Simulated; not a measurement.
System: CaF₂, space group Fm-3m (No. 225) (cell built by us, not taken from a database).

Input of the run:
```
crystal:
  lattice:
    - [0.0, 2.6108092549, 2.6108092549]
    - [2.6108092549, 0.0, 2.6108092549]
    - [2.6108092549, 2.6108092549, 0.0]
  atoms:
    - { symbol: Ca, position: [0.0, 0.0, 0.0] }
    - { symbol: F, position: [0.25, 0.25, 0.25] }
    - { symbol: F, position: [0.75, 0.75, 0.75] }
kpoints:
  mp_grid: { grid: [6, 6, 6] }
hamiltonian:
  xc: r2scan
scf:
  occupations: { method: fixed }
dielectric: {}
```

Command:
```bash
dft run input.yaml --threads 2 --pin off --max-ram 20275MiB --backend cpu --events-out ev --progress --plain --runs-dir out
```

Method: Born effective charges by linear response at the zone centre, in units of the proton charge, Cartesian axes of the given cell; DFT, r2SCAN, plane waves, PAW. Level: r2SCAN, no spin polarisation.

- periodic directions: 3
- potentials: PAW
- wave cutoff: 500 eV
- k mesh: 6×6×6

What does the calculation give for the mean Born effective charge of each atom? The cases: Ca; F 1; F 2.

The largest in size is that of Ca, 2.38 e, and the charges add up to 0.00 e. The charges are isotropic.

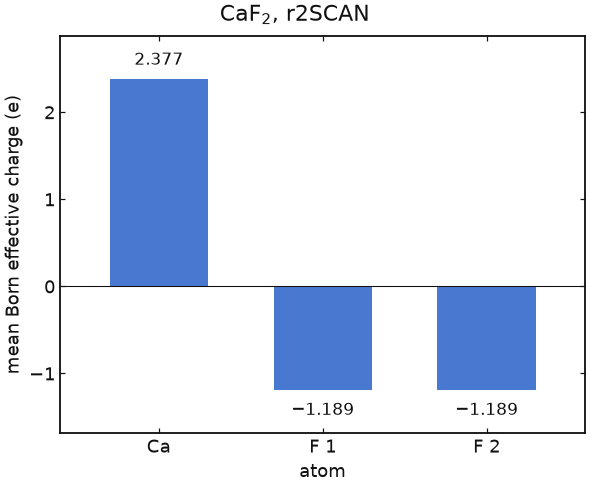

The run behind this (3 atoms in its input) took 4.5 s of wall time on 2 threads of AMD EPYC 7R13 (Zen 3), with a peak memory of 0.78 GiB. The host was shared, so the time is rough. The program was a development build.
